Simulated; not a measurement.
# What a change does: band-structure calculation on PtTeSe

System: PtTeSe (slab, 3 atoms in the cell).
Method of the first run: DFT, r2SCAN, plane waves, PAW, no spin polarisation.

The geometry comes from this level: r2SCAN (a point of a series of strains). Text and figures count atoms from 1; the logs count them from 0 in places.

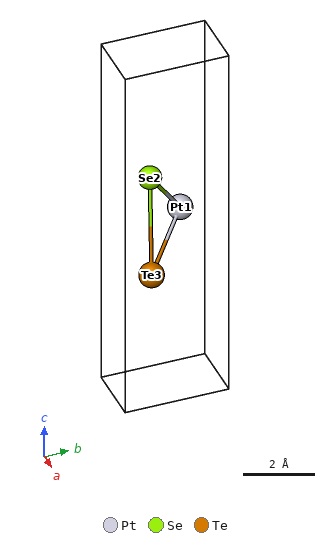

**Figure 1.** The structure (ball-and-stick view of the cell of the calculation, with the vacuum cut short, seen slightly off an axis; atoms are numbered from 1 in the order of the input). An atom can appear more than once, as a periodic image.

## Input file, the first run
```yaml
crystal:
  lattice:
    - [3.7298097492, 0.0, 0.0]
    - [-1.8649048746, 3.3646979105, 0.0]
    - [0.0, 0.0, 30.7783045984]
  atoms:
    - { symbol: Pt, position: [0.3414561532, 0.6829123065, 0.2921847723] }
    - { symbol: Se, position: [0.6590220015, 0.318044003, 0.3395491323] }
    - { symbol: Te, position: [0.6661885119, 0.3323770238, 0.2455073975] }
  periodic: [true, true, false]
kpoints:
  mp_grid: { grid: [12, 12, 1] }
  band_path:
    path:
      - [0.0, 0.0, 0.0]
      - [0.5, 0.0, 0.0]
      - [0.3333333333, 0.3333333333, 0.0]
      - [0.15, 0.0, 0.0]
      - [0.0, -0.036458, 0.0]
      - [0.25, -0.125, 0.0]
    npoints: 1
hamiltonian:
  xc: r2scan
scf:
  occupations: { method: fermi_dirac, width: 0.02 }
  n_extra_bands: 4
output:
  forces: true
  stress: true
  eigenvalues: true
```

Command:
```bash
dft run input.yaml --threads 4 --pin off --max-ram 5529MiB --backend cpu --events-out ev --progress --plain --runs-dir out
```

Hardware: 4 threads of Arm Neoverse V1, 24 GiB of memory available, shared host.

## Output, shortened to warnings, some set-up lines, iterations and results (the first run)
```
Basis set: ecut = 500 eV, 9707 PW (Γ), exchange–correlation on 120×120×900 points (64 copies of the dense FFT grid, shifted against one another)
Symmetry: 2 space group operations
k-points: 43 of 144 (time reversal used)
Initial density: superposition of atomic densities (neutral atoms: chi_scale 0, normalization atom), corrected by the library's trained network
[...]
SCF iter   1: F=—  HF=-25009.680870 eV  |F-HF|=—  |Δ(HF+E_count)|=         —  Δρ=4.14e-3  dr2=7.25e-2  dr2_τ=3.88e-2  ethr=1.77e-3  ⟨swp⟩=17.2  Hψ=9113  notcnv=0
SCF iter   2: F=—  HF=-25009.695490 eV  |F-HF|=—  |Δ(HF+E_count)|=   1.46e-2  Δρ=1.62e-3  dr2=9.90e-3  dr2_τ=4.51e-3  ethr=1.45e-4  ⟨swp⟩=4.6  Hψ=3539  notcnv=0
SCF iter   3: F=—  HF=-25009.693737 eV  |F-HF|=—  |Δ(HF+E_count)|=   1.75e-3  Δρ=5.16e-4  dr2=1.74e-3  dr2_τ=1.25e-4  ethr=1.98e-5  ⟨swp⟩=3.7  Hψ=3090  notcnv=0
SCF iter   4: F=—  HF=-25009.693388 eV  |F-HF|=—  |Δ(HF+E_count)|=   3.49e-4  Δρ=1.19e-4  dr2=1.60e-4  dr2_τ=8.91e-6  ethr=3.48e-6  ⟨swp⟩=3.1  Hψ=2886  notcnv=0
SCF iter   5: F=—  HF=-25009.693413 eV  |F-HF|=—  |Δ(HF+E_count)|=   2.53e-5  Δρ=3.96e-5  dr2=2.84e-5  dr2_τ=6.45e-7  ethr=3.20e-7  ⟨swp⟩=3.2  Hψ=2631  notcnv=0
SCF iter   6: F=—  HF=-25009.693283 eV  |F-HF|=—  |Δ(HF+E_count)|=   1.30e-4  Δρ=1.38e-5  dr2=3.83e-6  dr2_τ=5.13e-8  ethr=5.68e-8  ⟨swp⟩=3.1  Hψ=2151  notcnv=0
SCF iter   7: F=—  HF=-25009.693283 eV  |F-HF|=—  |Δ(HF+E_count)|=  3.13e-10  Δρ=6.85e-6  dr2=3.00e-7  dr2_τ=1.74e-8  ethr=7.65e-9  ⟨swp⟩=4.0  Hψ=2923  notcnv=0
SCF iter   8: F=-25009.693283 eV  HF=-25009.693283 eV  |F-HF|=6.78e-9  |Δ(HF+E_count)|=   1.57e-7  Δρ=2.20e-6  dr2=4.47e-8  dr2_τ=3.24e-9  ethr=2.00e-10  ⟨swp⟩=11.9  Hψ=6599  …
SCF 1 converged in 8 iterations: F = -25009.693283 eV  dr2 = 4.47e-8
NSCF: frozen V_eff on 6 k-points
SCF converged after 8 iterations
Free energy (F): -25009.693283 eV
Harris-Foulkes:  -25009.693283 eV  (|F-HF|=6.78e-9)
Internal energy: -25009.690502 eV  (E = F + TS)
E sigma→0 (E₀):  -25009.691893 eV
Entropy (-TS):   -0.002781 eV (-0.927 meV/atom)
Fermi energy:    -4.283335 eV
--- Per-component energies (eV) ---
  E_band       = -1754.897536
  E_kinetic    = 936.359597
  E_local      = -118356.995172  (includes V_loc(G=0)·N_el)
  E_nonlocal   = -702.352262
  E_hartree    = 58686.677523
  E_xc         = -462.322007
  E_vxc        = -554.221398  (∫ρ·V_xc dr)
  E_paw        = -16093.122751  (= ΣΔE_a)
  E_vpaw       = -485.276010  (= ΣTr[D̂ρ^β])
  E_aug_tail   = -0.000090  (compensation charges beyond the density's cutoff)
  E_vtau       = 34.267261  (kinetic-family band-sum trace: ∫τ·v_τ [+ j·A + Jᵃ·Aᵃ] dr)
  E_ewald      = 50983.776070
  E_core_change = -1.711409  (= ΣΔE_core)
  E_smearing   = -0.002781  (= −TS)
  E_closure    = 0.000000  (closes the sum)
  Σ components = -25009.693283   (vs F -25009.693283, Δ=0.00e0)
--- Forces (eV/Å), atoms counted from 1 ---
  atom   1  Pt     0.00000000     0.01304431    -0.01947734
  atom   2  Se     0.00000000    -0.00785826     0.02766027
  atom   3  Te     0.00000000    -0.00518603    -0.00821602
  max |Σ_I F_I| component: 3.31e-5 eV/Å
--- 2D stress c σ (N/m, compression-positive) ---
        0.565694       0.000000       0.000000
        0.000000       0.151459       0.000000
        0.000000       0.000000       0.000000
  P = ½ c Tr σ = 0.3586 N/m
```

The input of the second run differs as follows (lines with − go, lines with + come):
```diff
-  xc: r2scan
+  xc: pbe
```

How does the second run compare with the first run?

The total energies belong to different methods, so their difference says nothing on which is more stable or more accurate. The largest force goes from 0.029 to 0.454 eV/Å. The functional changes from r2SCAN to PBE. The SCF takes 7 iterations against 8. The default cutoff goes from 500 to 420 eV with the change. The plane waves at Γ go from 9707 to 7583. On the same kind of shared host the second run took about 0.45 times as long.

## Output, shortened to warnings, some set-up lines, iterations and results (the second run)
```
Basis set: ecut = 420 eV, 7583 PW (Γ), exchange–correlation on 50×54×432 points (8 copies of the dense FFT grid, shifted against one another)
Symmetry: 2 space group operations
k-points: 43 of 144 (time reversal used)
Initial density: superposition of atomic densities (neutral atoms: chi_scale 0, normalization atom), corrected by the library's trained network
[...]
SCF iter   1: F=—  HF=-24972.026803 eV  |F-HF|=—  |Δ(HF+E_count)|=         —  Δρ=2.91e-3  dr2=1.38e-1  ethr=1.77e-3  ⟨swp⟩=17.0  Hψ=9016  notcnv=0
SCF iter   2: F=—  HF=-24972.018145 eV  |F-HF|=—  |Δ(HF+E_count)|=   8.66e-3  Δρ=1.06e-3  dr2=4.16e-3  ethr=2.76e-4  ⟨swp⟩=3.3  Hψ=2437  notcnv=0
SCF iter   3: F=—  HF=-24972.017239 eV  |F-HF|=—  |Δ(HF+E_count)|=   9.06e-4  Δρ=5.43e-4  dr2=3.78e-3  ethr=8.32e-6  ⟨swp⟩=3.5  Hψ=3452  notcnv=0
SCF iter   4: F=—  HF=-24972.016784 eV  |F-HF|=—  |Δ(HF+E_count)|=   4.55e-4  Δρ=1.24e-4  dr2=5.81e-5  ethr=7.56e-6  ⟨swp⟩=3.4  Hψ=2717  notcnv=0
SCF iter   5: F=—  HF=-24972.016896 eV  |F-HF|=—  |Δ(HF+E_count)|=   1.12e-4  Δρ=2.88e-5  dr2=3.64e-6  ethr=1.16e-7  ⟨swp⟩=4.0  Hψ=3165  notcnv=0
SCF iter   6: F=—  HF=-24972.016900 eV  |F-HF|=—  |Δ(HF+E_count)|=   4.27e-6  Δρ=9.69e-6  dr2=6.53e-7  ethr=7.27e-9  ⟨swp⟩=3.0  Hψ=2668  notcnv=0
SCF iter   7: F=-24972.016901 eV  HF=-24972.016901 eV  |F-HF|=1.62e-7  |Δ(HF+E_count)|=   8.95e-7  Δρ=2.64e-6  dr2=4.69e-8  ethr=2.00e-10  ⟨swp⟩=8.9  Hψ=7718  notcnv=0
SCF 1 converged in 7 iterations: F = -24972.016901 eV  dr2 = 4.69e-8
NSCF: frozen V_eff on 6 k-points
SCF converged after 7 iterations
Free energy (F): -24972.016901 eV
Harris-Foulkes:  -24972.016901 eV  (|F-HF|=1.62e-7)
Internal energy: -24972.013490 eV  (E = F + TS)
E sigma→0 (E₀):  -24972.015196 eV
Entropy (-TS):   -0.003411 eV (-1.137 meV/atom)
Fermi energy:    -4.232754 eV
--- Per-component energies (eV) ---
  E_band       = -1712.040137
  E_kinetic    = 936.922653
  E_local      = -118350.599292  (includes V_loc(G=0)·N_el)
  E_nonlocal   = -704.700486
  E_hartree    = 58681.411781
  E_xc         = -489.505030
  E_vxc        = -504.073320  (∫ρ·V_xc dr)
  E_paw        = -16029.318601  (= ΣΔE_a)
  E_vpaw       = -452.426430  (= ΣTr[D̂ρ^β])
  E_aug_tail   = -0.000585  (compensation charges beyond the density's cutoff)
  E_ewald      = 50983.776070
  E_smearing   = -0.003411  (= −TS)
  E_closure    = 0.000000  (closes the sum)
  Σ components = -24972.016901   (vs F -24972.016901, Δ=0.00e0)
--- Forces (eV/Å), atoms counted from 1 ---
  atom   1  Pt     0.00000000    -0.01759810     0.26662511
  atom   2  Se     0.00000000     0.01541545     0.18744173
  atom   3  Te     0.00000000     0.00217188    -0.45402937
  max |Σ_I F_I| component: 3.75e-5 eV/Å
--- 2D stress c σ (N/m, compression-positive) ---
        1.581741       0.000000       0.000000
        0.000000       1.458217       0.000000
        0.000000       0.000000       0.000000
  P = ½ c Tr σ = 1.5200 N/m
```

## The two runs side by side

```tsv
quantity	the first run	the second run
outcome	converged	converged
free energy per atom (eV)	−8336.5644	−8324.0056
energy per atom, smearing taken to zero (eV)	−8336.5640	−8324.0051
gap on the mesh (eV)	0.00	0.00
largest force (eV/Å)	0.029	0.454
SCF iterations	8	7
irreducible k-points	43	43
plane waves at Γ	9707	7583
wall time (shared host)	39 s	18 s
```

For both runs: Spin–orbit coupling is left out, which matters for Pt.
